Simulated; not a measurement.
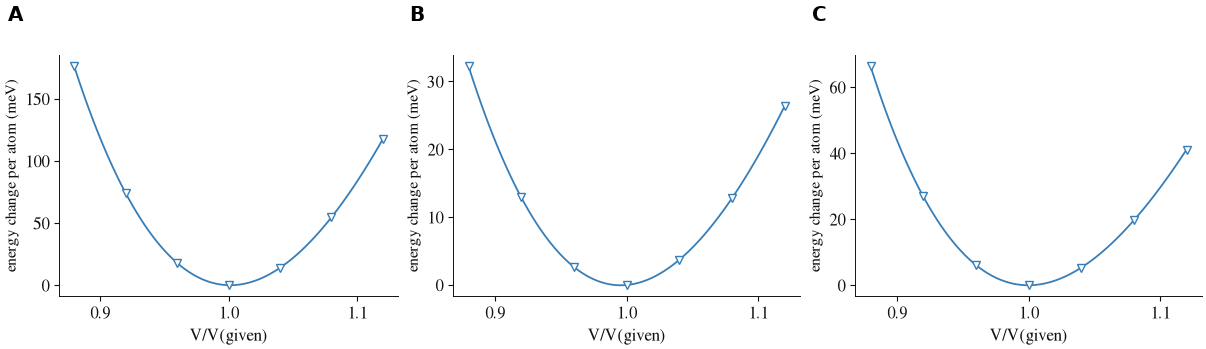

Each panel shows the energy change per atom against V/V(given) for one of these solids: In, C2/m (No. 12), 25.6 Å³/atom; Nb, Im-3m (No. 229), 17.5 Å³/atom; Sr, Fm-3m (No. 225), 52.2 Å³/atom.

How it was computed, with an electronic-structure code: plane-wave DFT, scalar-relativistic PAW made under PBE with cores redone for the functional, no dispersion; the given relaxed cell is scaled uniformly, energy at zero smearing counts from the unscaled cell, pressure at the given Fermi-Dirac smearing is positive in compression. Level: PBEsol, no spin polarisation.

Match the panels to the solids.

A is Nb (energy change per atom from 0 meV to 176 meV, V0 17.52 Å³/atom, B0 181 GPa); B is Sr (energy change per atom from 0.00 meV to 32.26 meV, V0 52 Å³/atom, B0 12.4 GPa); C is In (energy change per atom from 0.00 meV to 66.37 meV, V0 25.58 Å³/atom, B0 44.8 GPa).

Time and hardware: 21 timed runs behind this (PBEsol equation of state) needed 0.89 to 50 s of wall time each (median 3.9 s), on 1 to 4 threads (processor not recorded). The program was a development build.
